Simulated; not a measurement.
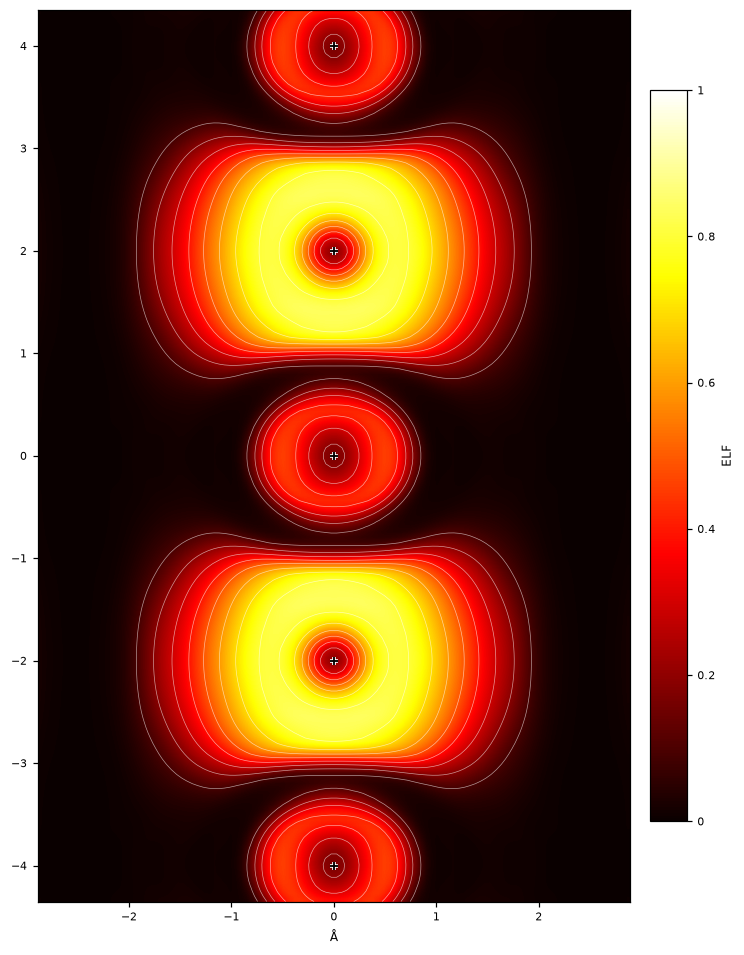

The electron localisation function on a plane through atoms (crosses mark nuclei in the plane).

All numbers below come from DFT PBE, scalar-relativistic, plane waves, PAW.

Candidates:
A. MgO, a = 2.83 Å, b = 2.83 Å, c = 5.08 Å, α = 90.00°, β = 90.00°, γ = 90.00°. Space group P4/mmm; a structure generated by program, which may or may not match a known phase.
B. InGaN2, a = 4.82 Å, b = 4.82 Å, c = 9.48 Å, α = 90.00°, β = 90.00°, γ = 90.00°. Space group I-42d; a structure generated by program, which may or may not match a known phase.
C. Be5ZnSe6, a = 3.72 Å, b = 3.72 Å, c = 18.33 Å, α = 90.00°, β = 90.00°, γ = 120.00°. Space group P3m1; a structure generated by program, which may or may not match a known phase.

**Which system is this?**

Candidate A: MgO on the (11̄0) plane of the conventional cell, which holds Mg and O. Mg–O (2.00 Å): the ELF peaks at about 0.85 in the valence shell of O, 0.6 Å from its nucleus, and is about 0.35 at the midpoint: a closed-shell, largely ionic contact.

Wall time of the runs: PBE single point (8 atoms), 83 s on 4 threads; PBE cell relaxation (2 runs, 2 to 12 atoms), 41 s to 3 min each on one thread. They ran on Arm Neoverse V2. Each time covers all that its run computed. The hosts were shared, and the program was a development build.
